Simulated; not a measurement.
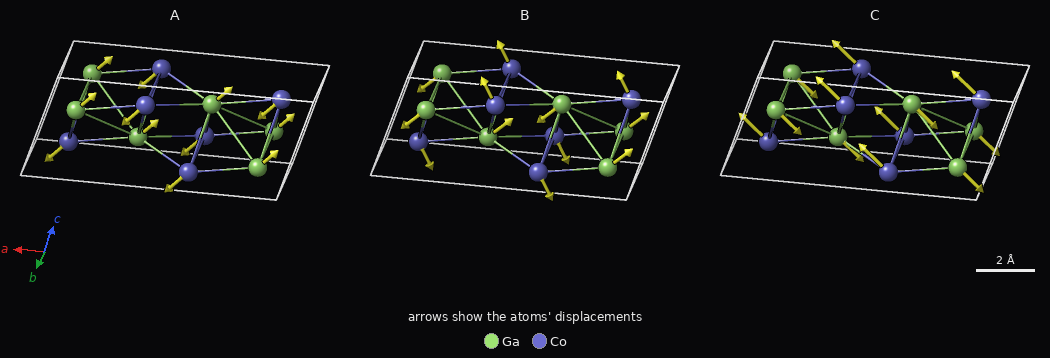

Three optical modes of crystalline GaCo (a generated structure) at the zone centre, in no order. The yellow arrows give the relative displacements of the atoms. A ball-and-stick model of the conventional cell (2 times the calculation's cell), seen from a free direction. Lengths and directions refer to the drawn axes.

All numbers below come from DFT PBE, scalar-relativistic, plane waves, PAW. (plane-wave cutoff 420 eV; k-point mesh 18 × 18 × 12; occupations gaussian; smearing width 0.2 eV; collinear spin)

The frequencies depend somewhat on the k-mesh and the smearing.

### Rank the modes by frequency, softest first.

B (108 cm⁻¹), C (185 cm⁻¹), A (263 cm⁻¹). B, A_g: Atoms of one kind move against one another, with no net shift of any sublattice; the kinetic energy is shared as Ga 56 %, Co 44 %. C, B_u: The Co sublattice moves against the Ga sublattice, roughly along [2 0 3]; the kinetic energy is shared as Co 54 %, Ga 46 %. A, B_u: The Co sublattice moves against the Ga sublattice, roughly along [1 0 −3]; the kinetic energy is shared as Co 54 %, Ga 46 %. The crystal is metallic in this run.

Cost: the run behind this (3 SCF iterations) needed 20 min of wall time on 4 threads of Intel Xeon 6975P-C (Granite Rapids), with a peak memory of 6.4 GiB. Launch command: `dft run input.yaml --threads 4 --pin off --max-ram 8192MiB --backend cpu --events-out ev --progress --plain --runs-dir out`. The host was shared, so the time is rough. The program was a development build.
